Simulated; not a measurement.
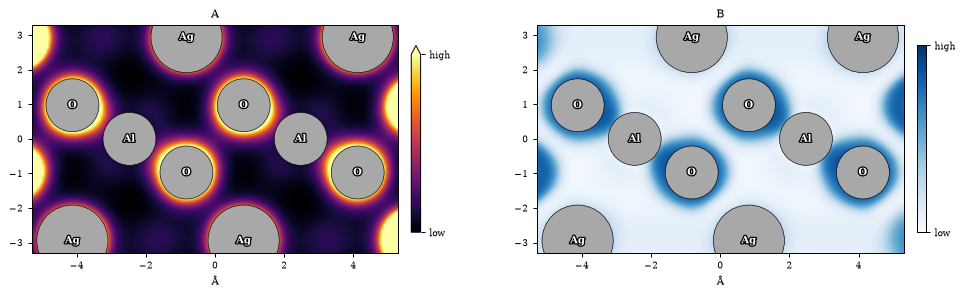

AlAgO2: 2 fields on the (010) plane of the conventional cell, with unlabelled colour scales. Grey discs cover the atomic cores.

Space group C2/m; started from the I-III-VI2 or I-V-VI2 ordering on rocksalt lattice prototype, which need not be the ambient phase; changed on purpose from its base cell (uniaxial x strain +2.2%); computed pressure about −4 GPa in this cell.

All numbers below come from DFT, r2SCAN, plane waves, PAW.

Question: Match the panels to the quantities (electron localisation function and valence pseudo-density).

Answer: Panel A: valence pseudo-density. Panel B: electron localisation function. From the grid: Al–O (1.91 Å): ρ is about 0.58 e/Å³ halfway; the ELF peaks at about 0.85 in the valence shell of O, 0.7 Å from its nucleus, and is about 0.80 at the midpoint. Ag–O (2.57 Å): ρ is about 0.22 e/Å³ halfway; the ELF is about 0.05 at the midpoint; no localised pair shows between them.

The r2SCAN single point behind this (4 atoms in its input) took 14 s (wall time) on 4 threads (processor not recorded). Launch command: `dft run input.yaml --threads 4 --pin off --max-ram 3686MiB --backend cpu --events-out ev --progress --plain --runs-dir out`. The program was a development build.
